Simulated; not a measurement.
## Molecular dynamics, with input and output: HfO2 (part 6 of 6)

The same run, continued: HfO2 (disordered cell, 15 atoms in the cell); DFT PBE, scalar-relativistic, plane waves, PAW, no spin polarisation; cutoff 420 eV, 1×1×1 k-mesh, Fermi–Dirac smearing of 0.1034 eV. It belongs to a series of runs on one base structure; here: Langevin dynamics at 1200 K from the last frame before.

Geometry of the input (Å; fractional positions):
```
5.8587  0.1288  -0.1764
0.1288  5.4147  -0.0180
-0.1764  -0.0180  5.7582
Hf 0.7639  0.5129  0.1571
Hf 0.8588  0.1938  0.6365
Hf 0.3291  0.3554  0.7293
Hf 0.2432  0.9328  0.1929
Hf 0.4820  0.8482  0.6727
O  0.0231  0.4732  0.4359
O  0.9655  0.2692  0.9735
O  0.1494  0.0194  0.5039
O  0.6322  0.4822  0.7778
O  0.8809  0.8337  0.1854
O  0.4632  0.1049  0.9554
O  0.4592  0.6683  0.3347
O  0.5612  0.1955  0.4728
O  0.7923  0.8433  0.7363
O  0.2807  0.6740  0.8593
```

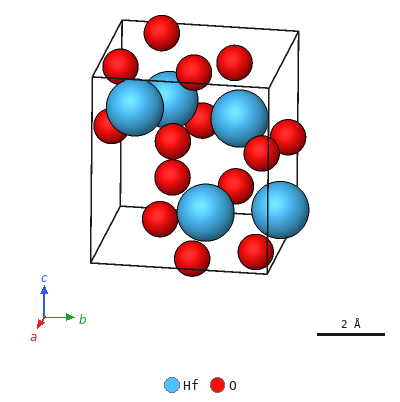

The geometry at step 175 of the log (spheres-only view of the cell of the calculation, seen at an oblique angle).

Trajectory as extended XYZ, continued:
```
15
Lattice="5.8587 0.1288 -0.1764 0.1288 5.4147 -0.0180 -0.1764 -0.0180 5.7582" Properties=species:S:1:pos:R:3:forces:R:3 step=146 time_fs=292.0 energy=-84299.12050 temperature=1444.3 pressure_GPa=20.42
Hf    4.6520    3.3595    1.3270    4.2481  -1.0344  -1.8930
Hf    4.7666    1.1783    4.0912   -0.1443   1.7510   1.7932
Hf    1.5942    1.6573    3.9341   -0.6557   0.6472  -1.3133
Hf    1.5363    5.1062    0.6286   -0.8381  -0.0258   1.9630
Hf    3.2493    4.2039    3.8934   -2.2663  -0.5603  -1.2838
O     0.0156    2.1264    2.7399   -1.2419   0.4144   1.5224
O     6.4240    1.5466    5.5239   -0.8009  -0.2989  -1.6895
O     1.4089    0.0814    2.6545    0.5654   0.3112   2.2962
O     4.2344    2.9376    5.1053   -0.5144   0.1247   1.2064
O     5.3355    5.0304    0.5362    2.0028  -0.3728  -0.3146
O     2.9129    0.5565    5.1477    0.2276  -1.3118  -1.1064
O     3.1047    4.1728    1.7592   -3.1244   1.1013  -0.9986
O     3.1908    2.2394    3.0548    2.1890  -0.7797  -0.7485
O     4.9828    4.8679    3.2255   -0.5507   0.1742   0.7161
O     1.5335    3.6797    4.9406    0.9032  -0.1441  -0.1552
15
Lattice="5.8587 0.1288 -0.1764 0.1288 5.4147 -0.0180 -0.1764 -0.0180 5.7582" Properties=species:S:1:pos:R:3:forces:R:3 step=150 time_fs=300.0 energy=-84298.96516 temperature=1579.4 pressure_GPa=21.39
Hf    4.6970    3.3834    1.3143    1.7076   0.3093   0.3564
Hf    4.7496    1.1873    4.1335    0.3537   2.4027   2.8876
Hf    1.6296    1.6724    3.9306   -2.0513  -0.7265  -0.7273
Hf    1.5718    5.1033    0.6014   -1.7457   0.8419   2.8162
Hf    3.2236    4.2096    3.9018   -1.3786  -0.5326  -2.1434
O    -0.0311    2.0883    2.7802   -0.0183   0.6227   1.7900
O     6.3457    1.4940    5.5732    0.3302   1.2616  -2.9989
O     1.5076    0.0564    2.6583   -0.3934   1.3212   3.7726
O     4.2788    2.9434    5.2221   -1.9139  -0.2701  -2.0730
O     5.3030    5.0129    0.4570    2.4423  -0.0340   0.2303
O     2.9089    0.4968    5.2229   -0.2029   0.0540  -2.2164
O     3.0410    4.2352    1.6332    0.8978  -1.8138   0.0941
O     3.2149    2.2107    3.0030    1.7174   0.4868   0.1502
O     4.9119    4.9735    3.2121   -0.3846  -1.6043  -0.1222
O     1.5546    3.7544    4.9792    0.6384  -2.3185  -1.8150
15
Lattice="5.8587 0.1288 -0.1764 0.1288 5.4147 -0.0180 -0.1764 -0.0180 5.7582" Properties=species:S:1:pos:R:3:forces:R:3 step=154 time_fs=308.0 energy=-84299.62355 temperature=1496.8 pressure_GPa=24.29
Hf    4.7499    3.4068    1.3034    0.8589   0.6023   2.3472
Hf    4.7428    1.1995    4.1845    0.1012   1.5325   2.4978
Hf    1.6587    1.6898    3.9260   -1.9351  -0.3474  -0.2333
Hf    1.5838    5.1105    0.5921   -1.4324   0.8787   2.3804
Hf    3.2026    4.2125    3.9046   -0.9525  -0.7769  -3.0867
O    -0.0936    2.1081    2.8768    1.5522   0.5334   0.8952
O     6.2860    1.5138    5.5172    1.7880   1.0440  -1.9452
O     1.5948    0.0874    2.7926   -0.7177   0.1251   1.3485
O     4.2524    2.9706    5.2911   -1.9829  -1.0582  -3.4880
O     5.3943    5.0108    0.3981    1.8090  -0.0833   0.7660
O     2.9260    0.4366    5.2075   -0.5699   1.2797  -1.5081
O     3.0330    4.2231    1.5397    1.0731  -1.7843   0.8533
O     3.3091    2.1960    3.0050   -0.0232   1.0093   0.3051
O     4.8155    4.9928    3.2152    1.2800  -0.9144  -0.6018
O     1.6129    3.7501    4.9579   -0.8485  -2.0409  -0.5284
15
Lattice="5.8587 0.1288 -0.1764 0.1288 5.4147 -0.0180 -0.1764 -0.0180 5.7582" Properties=species:S:1:pos:R:3:forces:R:3 step=158 time_fs=316.0 energy=-84299.94600 temperature=1480.3 pressure_GPa=28.63
Hf    4.7977    3.4270    1.3056    0.5751  -0.2040   1.4226
Hf    4.7395    1.2172    4.2426   -0.9208   0.0919   0.9785
Hf    1.6758    1.7048    3.9169   -1.4641   0.8922   0.3253
Hf    1.5820    5.1235    0.5937    1.2129   0.4603   1.6348
Hf    3.1791    4.2029    3.9054   -0.5285  -0.9383  -4.0659
O    -0.1044    2.1404    2.9926    1.7467   0.8272  -0.8808
O     6.2685    1.5477    5.4145    2.9324   0.6355   0.3631
O     1.6301    0.0899    2.9529   -1.1281  -1.6590  -2.0876
O     4.1761    2.9748    5.2443   -0.4900  -0.3967   0.0008
O     5.5301    5.0256    0.3796   -0.7092  -0.7468   0.9869
O     2.8946    0.4230    5.0987   -0.1958   1.7733   1.1685
O     3.0688    4.1493    1.4993   -0.6258  -0.2625   0.6551
O     3.3778    2.2440    3.0658   -1.2052   0.5271  -0.8750
O     4.7368    5.0054    3.1986    2.7287   0.0706  -0.7918
O     1.6324    3.7136    4.9525   -1.9306  -1.0707   1.1685
15
Lattice="5.8587 0.1288 -0.1764 0.1288 5.4147 -0.0180 -0.1764 -0.0180 5.7582" Properties=species:S:1:pos:R:3:forces:R:3 step=162 time_fs=324.0 energy=-84299.51863 temperature=1245.8 pressure_GPa=29.33
Hf    4.8435    3.4395    1.3141   -0.3568  -0.3400   1.4920
Hf    4.7329    1.2335    4.2983   -0.8027  -1.0649  -0.7544
Hf    1.6855    1.7205    3.9064   -1.2875   0.5585  -0.5098
Hf    1.5832    5.1375    0.6010    4.0646   0.5368   1.0323
Hf    3.1469    4.1849    3.8979    0.4259   0.5406  -4.2147
O    -0.0397    2.2397    3.0807    0.2880   0.5978  -2.2232
O     6.3269    1.6219    5.3032    2.0507  -0.7483   3.0684
O     1.6055    0.0215    3.0509   -1.5185  -1.1608  -3.1987
O     4.0890    2.9628    5.2280    0.8681   0.0312   2.4126
O     5.6291    5.0099    0.3948   -3.3917  -0.3543   0.5578
O     2.8870    0.4530    5.0100    0.4111   0.7375   3.0782
O     3.0662    4.0955    1.4857   -0.3886   0.0775   0.7262
O     3.4086    2.2808    3.1572   -0.9481  -0.0783  -2.6844
O     4.7754    5.0046    3.1411    1.0289   0.2823   0.3877
O     1.5793    3.6591    5.0044   -0.4417   0.3816   0.8272
15
Lattice="5.8587 0.1288 -0.1764 0.1288 5.4147 -0.0180 -0.1764 -0.0180 5.7582" Properties=species:S:1:pos:R:3:forces:R:3 step=167 time_fs=334.0 energy=-84299.83999 temperature=1276.4 pressure_GPa=24.31
Hf    4.9046    3.4447    1.3252   -1.6620   0.3909   1.9967
Hf    4.7305    1.2424    4.3564    0.3796  -1.1089  -0.6681
Hf    1.6819    1.7428    3.8949   -1.4442  -1.4308  -1.7417
Hf    1.5949    5.1520    0.6131    3.9845   0.2041   1.9739
Hf    3.1180    4.1556    3.8719    1.0027   2.5872  -3.2077
O     0.0562    2.3780    3.0445   -0.5176  -0.4289  -1.3298
O     6.4916    1.6217    5.3121   -1.3810  -1.2931   3.0436
O     1.5276   -0.0720    3.0321   -0.6526   0.8604  -1.6386
O     4.0449    2.9700    5.3030    1.0266  -0.4912   0.8481
O     5.6224    5.0000    0.4356   -2.6907   0.9898  -0.1961
O     2.9042    0.4928    5.0235    0.8021  -0.7578   1.9293
O     3.0552    4.0573    1.5378    0.5777   0.0472   0.8589
O     3.4076    2.2609    3.1816    0.4457  -0.4406  -2.2258
O     4.8717    5.0277    3.1317   -1.2518   0.2969   1.4571
O     1.5018    3.6554    5.1146    1.3813   0.5734  -1.0989
15
Lattice="5.8587 0.1288 -0.1764 0.1288 5.4147 -0.0180 -0.1764 -0.0180 5.7582" Properties=species:S:1:pos:R:3:forces:R:3 step=171 time_fs=342.0 energy=-84300.31471 temperature=1221.1 pressure_GPa=20.16
Hf    4.9386    3.4545    1.3363   -2.7394   1.8509   1.1727
Hf    4.7277    1.2455    4.3959    0.3828  -1.0332   0.3420
Hf    1.6740    1.7612    3.8842   -1.5000  -1.9627  -1.4712
Hf    1.6199    5.1638    0.6131    1.4116  -0.9118   3.5460
Hf    3.1019    4.1543    3.8392    1.6958   3.0122  -2.5488
O     0.1049    2.4822    2.9323    1.3343  -1.8406   1.3557
O     6.5768    1.5484    5.4044   -1.8347   0.6939   0.2716
O     1.4604   -0.0759    2.9551    0.2454   1.5647  -0.2158
O     4.0420    2.9575    5.3864    0.4565  -1.0087  -1.7306
O     5.4943    5.0297    0.4010    1.1825   1.5790  -0.3085
O     2.9714    0.5038    5.1051   -0.4817  -0.8240   0.0894
O     3.0595    4.0396    1.6042    0.3689   0.3183   0.6473
O     3.4234    2.2376    3.1263    0.2213  -0.7326  -0.3833
O     4.8646    5.0847    3.1717   -1.4429  -0.1967   1.1242
O     1.5481    3.6875    5.1473    0.6983  -0.5081  -1.8889
15
Lattice="5.8587 0.1288 -0.1764 0.1288 5.4147 -0.0180 -0.1764 -0.0180 5.7582" Properties=species:S:1:pos:R:3:forces:R:3 step=175 time_fs=350.0 energy=-84300.11371 temperature=1063.1 pressure_GPa=20.29
Hf    4.9616    3.4735    1.3345   -2.8483   2.9908   0.2291
Hf    4.7219    1.2485    4.4314    0.3529  -1.0102   1.6975
Hf    1.6649    1.7640    3.8613   -0.2157  -2.4158  -0.1843
Hf    1.6527    5.1737    0.6123    1.1664  -1.6412   4.4343
Hf    3.0933    4.1616    3.8034    2.2368   2.9110  -2.0683
O     0.2105    2.5193    2.8652    0.6412  -1.2762   1.3858
O     6.5704    1.4818    5.4912   -1.5173   3.5532  -2.3317
O     1.4227   -0.0371    2.8848    0.5519   1.3966   0.5895
O     4.0353    2.9233    5.4254    0.4840  -0.5806  -2.0469
O     5.4397    5.0957    0.3254    1.9047  -0.1299   0.8002
O     3.0106    0.5004    5.1949   -1.4115  -0.4793  -1.0882
O     3.0862    4.0634    1.6794    0.2838   0.0916  -0.1003
O     3.4492    2.1938    3.0802   -0.3361  -0.3138   0.5063
O     4.8012    5.1447    3.2312   -0.5180  -1.2552  -0.1183
O     1.6490    3.7441    5.1226   -0.7757  -1.8415  -1.7035
15
Lattice="5.8587 0.1288 -0.1764 0.1288 5.4147 -0.0180 -0.1764 -0.0180 5.7582" Properties=species:S:1:pos:R:3:forces:R:3 step=179 time_fs=358.0 energy=-84300.23098 temperature=1112.3 pressure_GPa=21.39
Hf    4.9817    3.4988    1.3284   -2.3273   2.2181  -0.6967
Hf    4.7165    1.2569    4.4614    0.2965  -1.7656   1.5039
Hf    1.6572    1.7610    3.8359    1.3830  -2.6991   1.4046
Hf    1.6889    5.1819    0.6269    1.1897  -0.3284   2.4337
Hf    3.0957    4.1649    3.7599    2.3126   2.4119  -1.2174
O     0.3293    2.5187    2.8177   -1.9197   0.5494  -0.6315
O     6.4991    1.5409    5.5003    0.1288   2.1298  -1.6733
O     1.4152    0.0277    2.8297    0.6249   0.3704   0.4278
O     4.0124    2.8583    5.3856    0.9256   1.3161   0.1208
O     5.4879    5.1429    0.2852    1.1134  -1.5071   1.4032
O     3.0086    0.4726    5.2144   -1.7210  -0.3190  -0.8226
O     3.1246    4.0502    1.7533   -0.5648   0.0776  -2.2816
O     3.4527    2.1380    3.0725   -0.2282   0.2621   0.2805
O     4.7259    5.1608    3.2356    1.0001  -1.1672  -0.6060
O     1.7033    3.7800    5.0319   -2.2130  -1.5481   0.3587
15
Lattice="5.8587 0.1288 -0.1764 0.1288 5.4147 -0.0180 -0.1764 -0.0180 5.7582" Properties=species:S:1:pos:R:3:forces:R:3 step=183 time_fs=366.0 energy=-84300.59533 temperature=1310.4 pressure_GPa=22.20
Hf    5.0016    3.5340    1.3125   -1.4328   1.0120  -1.1670
Hf    4.7143    1.2519    4.4978    0.0468  -2.6463   0.8299
Hf    1.6451    1.7502    3.8122    0.9221  -0.9635   1.9785
Hf    1.7323    5.1902    0.6474    1.2326   0.1893   0.5680
Hf    3.1155    4.1670    3.7160    0.6498   1.1719   0.1300
O     0.3637    2.5534    2.7365   -1.5063   0.4170  -0.4433
O     6.4290    1.6718    5.4755    1.3553  -0.1155  -0.5436
O     1.4264    0.1055    2.8076    0.7612  -1.3480  -0.4068
O     4.0219    2.8297    5.3389    0.3887   2.6986   1.1039
O     5.6228    5.1328    0.3196   -0.7474  -0.8080   0.6562
O     2.9400    0.4530    5.1992   -0.4888  -0.2585  -0.5515
O     3.1562    4.0045    1.7398   -1.7425   0.4172  -2.5710
O     3.4533    2.0825    3.1030   -0.1289   0.8882  -0.2985
O     4.7170    5.1394    3.2093    1.6317  -0.3962  -0.2376
O     1.6351    3.7627    4.9385   -0.9453  -0.2587   0.9514
15
Lattice="5.8587 0.1288 -0.1764 0.1288 5.4147 -0.0180 -0.1764 -0.0180 5.7582" Properties=species:S:1:pos:R:3:forces:R:3 step=188 time_fs=376.0 energy=-84300.60564 temperature=1189.6 pressure_GPa=21.75
Hf    5.0174    3.5782    1.2973   -2.1395   0.2666  -0.5290
Hf    4.7167    1.2351    4.5336   -0.5420  -1.9329   1.0646
Hf    1.6379    1.7362    3.7897    0.1403   1.3529   1.5478
Hf    1.8055    5.2005    0.6553   -0.4664  -0.4830   0.0895
Hf    3.1447    4.1705    3.6721   -1.1943   0.0706   0.4490
O     0.3840    2.6203    2.6437    0.1598  -1.0222   0.7433
O     6.4248    1.7383    5.4334    0.6136  -1.1517  -0.0766
O     1.4997    0.1423    2.7855    0.3019  -2.0197  -0.8920
O     4.0513    2.9155    5.3355    0.0970   0.9378  -0.1790
O     5.7263    5.0503    0.3407   -1.3998   1.4474  -0.4211
O     2.8230    0.4467    5.1716    2.3939   0.2811  -1.2894
O     3.0679    3.9721    1.6523   -0.0241  -0.1974  -0.5914
O     3.4852    2.0348    3.1310   -0.2098   1.5488  -0.5286
O     4.7938    5.0973    3.1764    0.6522   0.2391   0.3023
O     1.4988    3.7502    4.8377    1.6192   0.6627   0.3115
15
Lattice="5.8587 0.1288 -0.1764 0.1288 5.4147 -0.0180 -0.1764 -0.0180 5.7582" Properties=species:S:1:pos:R:3:forces:R:3 step=192 time_fs=384.0 energy=-84300.30602 temperature=1202.7 pressure_GPa=20.52
Hf    5.0200    3.6027    1.2861   -2.5996   0.2775   0.4753
Hf    4.7198    1.2190    4.5610   -0.5857  -0.9970   0.4906
Hf    1.6254    1.7295    3.7851    0.2444   0.8903  -0.3816
Hf    1.8650    5.1941    0.6543   -2.2689   0.3755  -1.2770
Hf    3.1700    4.1764    3.6437   -1.4766  -0.0902  -0.1932
O     0.4050    2.6361    2.5906    0.5623  -1.7396   0.9858
O     6.4748    1.7523    5.3975   -0.1751  -1.2941   0.0279
O     1.5726    0.0697    2.6896   -0.0252   0.9011   1.3029
O     4.1178    3.0123    5.3193   -0.2789  -0.4923  -1.1915
O     5.7670    5.0273    0.3370   -0.9926   2.2813  -0.7380
O     2.8303    0.4359    5.1103    2.8441   0.4030  -0.9648
O     2.9596    3.9402    1.5759    3.0111  -1.8833   0.6549
O     3.4990    2.0766    3.1096   -0.1845   0.9905   0.3092
O     4.8825    5.1112    3.1415   -0.6553   0.3704   0.4828
O     1.4450    3.7974    4.7394    2.5809   0.0044   0.0156
15
Lattice="5.8587 0.1288 -0.1764 0.1288 5.4147 -0.0180 -0.1764 -0.0180 5.7582" Properties=species:S:1:pos:R:3:forces:R:3 step=196 time_fs=392.0 energy=-84300.41670 temperature=1468.0 pressure_GPa=20.84
Hf    5.0137    3.6347    1.2805   -2.6181   0.0535   0.1129
Hf    4.7144    1.2002    4.5891   -0.1926   0.0541  -0.7554
Hf    1.6303    1.7376    3.7754    0.0781   0.7750  -1.6308
Hf    1.9223    5.1884    0.6565   -2.6804   0.5620  -2.3576
Hf    3.1976    4.1807    3.6114   -0.7402  -0.2644  -0.6656
O     0.3853    2.6134    2.5562    0.7747  -1.9708   1.0843
O     6.4901    1.6955    5.3413    0.6949  -0.5499   0.4817
O     1.6172    0.0081    2.6295    0.1489   2.3850   1.8271
O     4.1496    3.0900    5.2497    0.4959  -1.0315  -0.4477
O     5.7565    5.0681    0.3376    0.3072   2.0427  -0.7065
O     2.9342    0.4245    5.0464    0.3850  -0.0023   0.7823
O     2.9416    3.8231    1.5178    2.8306  -1.0672   0.3174
O     3.4847    2.1544    3.0955    0.1276  -0.3568   0.7507
O     4.9351    5.1688    3.1227   -1.0107   0.2862   0.1783
O     1.5099    3.8558    4.6156    1.3986  -0.9157   1.0264
15
Lattice="5.8587 0.1288 -0.1764 0.1288 5.4147 -0.0180 -0.1764 -0.0180 5.7582" Properties=species:S:1:pos:R:3:forces:R:3 step=200 time_fs=400.0 energy=-84300.27469 temperature=1593.1 pressure_GPa=22.99
Hf    5.0029    3.6633    1.2832   -0.4236   0.3508  -1.2104
Hf    4.6982    1.1837    4.6113    1.1190   1.6330  -1.5218
Hf    1.6392    1.7567    3.7549    0.1863   0.4470  -1.3388
Hf    1.9708    5.1842    0.6603   -2.5386   0.0527  -2.2003
Hf    3.2204    4.1891    3.5698    1.2187  -0.4244  -0.9688
O     0.3291    2.5158    2.5945   -0.1980  -0.5945  -0.1355
O     6.5199    1.5686    5.2862    2.1772   0.7477   0.6102
O     1.6668   -0.0046    2.6369    0.4595   1.9591   0.2951
O     4.2169    3.1459    5.1460    1.5408  -1.0564   1.1254
O     5.7589    5.1958    0.3203   -0.0364  -0.7243   0.9332
O     3.0441    0.3748    5.0558   -2.0996  -0.2298   2.0054
O     3.0438    3.6812    1.4766    0.0843   1.7811  -0.7287
O     3.4617    2.1988    3.0668    0.3699  -1.5035   1.3690
O     4.9230    5.2707    3.1234   -0.4363  -0.5137  -0.8218
O     1.6390    3.9046    4.5385   -1.4219  -1.9237   2.5848
```

Results in brief:

| quantity | value |
| --- | --- |
| outcome | finished |
| mean temperature over the second half | 1284 K |
| trajectory | 200 steps, 400 fs |
| ensemble | nvt_langevin |
| temperature in the input | 1200.0 K |
| time step | 2.0 fs |
| electrons treated | 190 |
| potential energy (free energy of the electrons) (last step) | −84300.2747 eV |
| Fermi energy (last step) | 14.891 eV |
| pressure (without the kinetic term) (last step) | 21.18 GPa |
| largest force (length of the vector) (last step) | 3.522 eV/Å |
| hardware | 2 threads of Intel Xeon @ 2.70GHz, 189 GiB of memory available, shared host |
| wall time | 3.4 min (CPU time 5.6 min) |
| peak memory | 0.39 GiB |

Remarks:

The k-point mesh is coarse (a preliminary or cheap run), so energies and forces are approximate. The program warns: the SCF threshold is loose for the printed forces; the SCF threshold is looser than advised for the printed stress. Spin–orbit coupling is left out, which matters for Hf. So short a trajectory is not equilibrated. The logged temperature at the start can lie below the typed one, since it is counted over all degrees of freedom.
